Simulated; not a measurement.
## Electronic structure of C$_{3}$H$_{6}$O (SMILES CCC=O) in real space

```yaml
atoms:
  - { symbol: C, position_ang: [-1.2037, -0.2681, -0.8067] }
  - { symbol: C, position_ang: [0.3028, -0.4450, -0.9411] }
  - { symbol: C, position_ang: [0.7178, -1.3296, -2.0918] }
  - { symbol: O, position_ang: [-0.0447, -1.8656, -2.8557] }
  - { symbol: H, position_ang: [-1.7006, -1.2385, -0.6579] }
  - { symbol: H, position_ang: [-1.4514, 0.3830, 0.0449] }
  - { symbol: H, position_ang: [-1.6293, 0.1763, -1.7188] }
  - { symbol: H, position_ang: [0.7534, -0.8758, -0.0261] }
  - { symbol: H, position_ang: [0.8240, 0.5226, -1.0755] }
  - { symbol: H, position_ang: [1.8281, -1.4660, -2.2002] }
```

Geometry: B3LYP-D3(BJ)/def2-SVP.

Theory: isolated molecule in a Gaussian basis; Kohn-Sham density functional theory, functional PBE0.

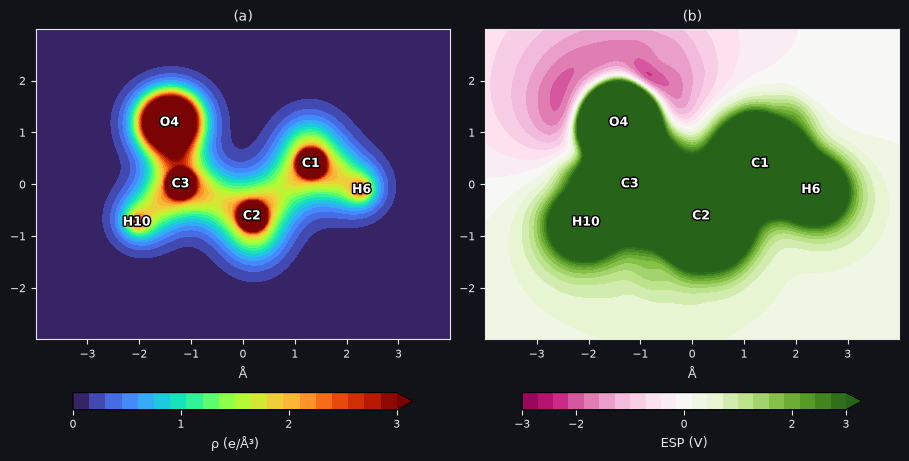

Figure 1. (a) total electron density; (b) molecular electrostatic potential on the plane of atoms C2, C3 and O4.

Interpret the plot.

The section cuts through C, O and H sites.
C–O (1.21 Å): ρ is about 3.4 e/Å³ halfway.
C–C (1.51 Å): ρ at the midpoint is about 1.8 e/Å³.
C–H (1.10 Å): ρ is about 2 e/Å³ halfway.
In this plane, outside the dense part of the molecule, the potential is most negative (−2.1 V) near O4.

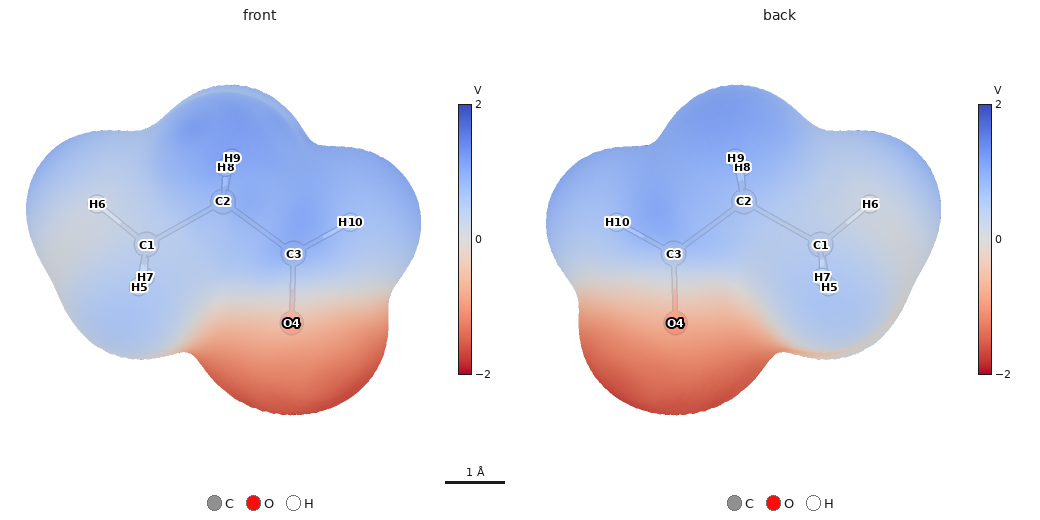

Figure 2. The molecular electrostatic potential painted on the density surface at 0.002 e/bohr³, seen from the front and from behind; the colour scale runs from red (negative) to blue (positive).

Describe the electrostatic potential map.

The most negative region (about −1.7 V) lies over O4, the most positive (about +1.1 V) over H8 and H9. O4 is a likely acceptor of a hydrogen bond.

How polar is the molecule by this calculation?

Its dipole moment is 2.76 D.

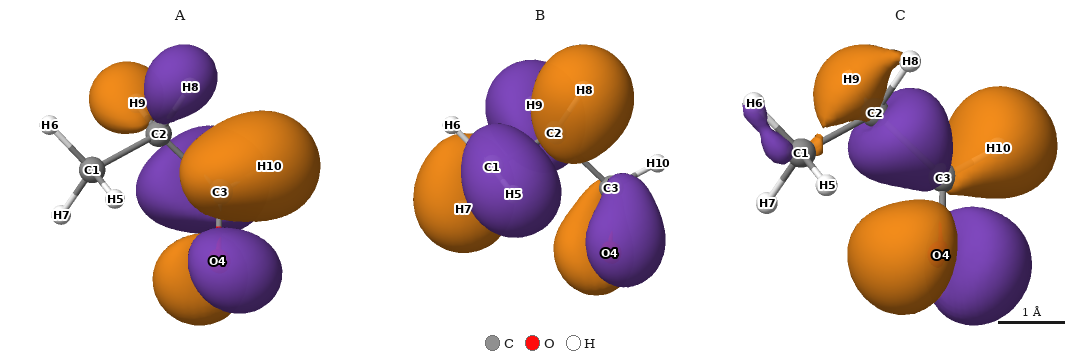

Figure 3. Three frontier orbitals at ±0.1 Å⁻³ᐟ² (orange and purple are the two phases), in no order.

Which picture is the HOMO−1, the HOMO and the LUMO?

B is the HOMO−1 (−9.91 eV). Its weight (Hirshfeld) is mainly on C2 (about 20 %), C1 (about 20 %), O4 (about 15 %), H8 (about 10 %), H9 (about 10 %), H7 (about 10 %) and H5 (about 10 %). C is the HOMO (−7.46 eV). Its weight (Hirshfeld) is mainly on O4 (about 60 %), C3 (about 15 %), C2 (about 10 %) and H10 (about 10 %). A is the LUMO (−0.70 eV). It lies mainly on C3 (about 45 %), O4 (about 30 %) and H10 (about 5 %); π-antibonding (π*) across C3–O4.

What is the HOMO–LUMO gap?

6.76 eV between the orbital energies.

Run time: the run behind this (10 atoms in its input) took 3.9 s of wall time on 2 threads of Arm Neoverse V2. Launch command: `dft run input.yaml --threads 2 --pin off --max-ram 4350MiB --events-out events.jsonl --progress --plain --runs-dir runs`. The host was shared with other jobs. The program was a development build.
